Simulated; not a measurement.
System: rocksalt NaCl, space group Fm-3m, 2 atoms in the primitive cell, relaxed with r2SCAN; unstrained, cubic a = 5.605 Å. All lengths are scaled by the strain listed; symmetry fixes the atoms. Points keep the names and reduced coordinates of the unstrained primitive cell. PBE, built-in PAW set, no spin polarisation, no spin-orbit coupling, 8×8×8 k mesh, 420 eV cutoff, Fermi-Dirac smearing of 0.02 eV.

At 0 % the lowest conduction levels at the points plotted lie 5.18 eV (Γ), 7.29 eV (L), 7.57 eV (X) and 8.25 eV (U) above the valence top at Γ.

**How does each level move from −2.88 % to +3 %?**

Γ falls by 0.70 eV, L falls by 0.30 eV, X falls by 0.51 eV and U falls by 0.33 eV. Straight lines through the points have slopes of −118 at Γ, −52 at L, −86 at X and −57 at U (meV for each 1 % of strain). The lowest is the one at Γ, over the whole range, so among these points the gap stays direct.

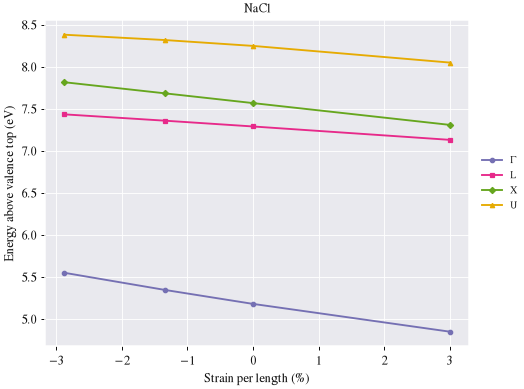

Lowest conduction level at each named k point, counted from the valence-band top at Γ. The names follow the standardised cell of this lattice; in reduced coordinates of the cell that was run, L is (0.5, 0.5, 0.5), X is (0.5, 0, 0.5) and U is (0.625, 0.25, 0.625).

| strain | Γ (eV) | L (eV) | X (eV) | U (eV) |
| --- | --- | --- | --- | --- |
| −2.88 % | 5.55 | 7.43 | 7.82 | 8.38 |
| −1.34 % | 5.35 | 7.36 | 7.68 | 8.32 |
| 0 % | 5.18 | 7.29 | 7.57 | 8.25 |
| +3 % | 4.85 | 7.13 | 7.31 | 8.05 |

LDA, GGA and most meta-GGA functionals understate gaps.

Timing: 4 timed runs behind this (PBE single point; inputs of 2 atoms) needed 0.38 to 1.1 s of wall time each, on 2 to 4 threads (processor not recorded). The program was a development build.
